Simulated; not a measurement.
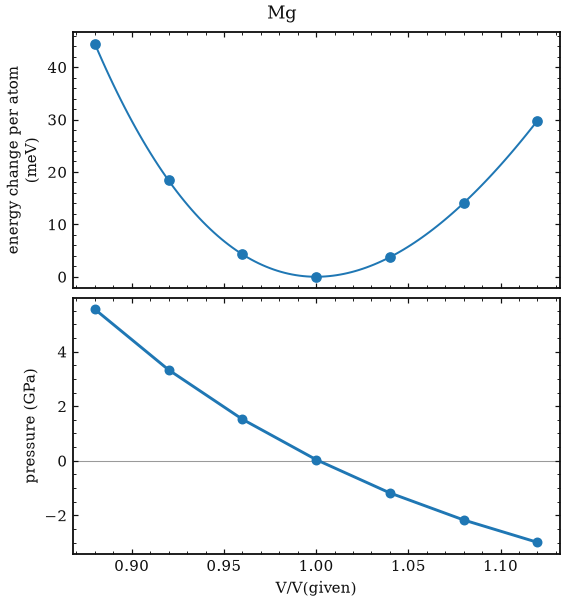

Plotted: energy change per atom and pressure against V/V(given) for Mg, space group Fm-3m (No. 225).

Starting cell:
```
CELL_PARAMETERS angstrom
0.00000 2.28585 2.28585
2.28585 0.00000 2.28585
2.28585 2.28585 0.00000
ATOMIC_POSITIONS crystal
Mg 0.00000 0.00000 0.00000
```

Calculation: plane-wave DFT, scalar-relativistic PAW made under PBE with cores redone for the functional, no dispersion; the given relaxed cell is scaled uniformly, energy at zero smearing counts from the unscaled cell, pressure at the given Fermi-Dirac smearing is positive in compression. Level: RPBE, no spin polarisation.

- wave cutoff: 420 eV
- smearing width: 0.1 eV
- k mesh: 13×13×13

V(given) is 23.89 Å³/atom.

**What equilibrium volume and bulk modulus follow from the curve?**

A third-order Birch–Murnaghan fit gives V0 = 23.89 Å³/atom, B0 = 33.5 GPa and B′ = 4.0.

**How does the pressure vary with V/V(given)?**

It falls from 5.55 GPa at V/V(given) 0.88 to −2.99 GPa at 1.12, and changes sign near 1.00.

The computed values:

```
V/V(given)  energy change per atom (meV)  pressure (GPa)
      0.88                         44.47            5.55
      0.92                         18.38            3.33
      0.96                          4.29            1.52
      1.00                          0.00            0.04
      1.04                          3.75           -1.18
      1.08                         14.09           -2.17
      1.12                         29.80           -2.99
```

Timing: 7 timed runs behind this (RPBE equation of state) took 0.65 to 1.2 s of wall time each (median 0.84 s), on 2 threads of Arm Neoverse V1. Launch command: `dft run input.yaml --threads 2 --pin off --max-ram 5120MiB --backend cpu --events-out ev --progress --plain --runs-dir out`. The hosts were shared, so the times are rough. The program was a development build.
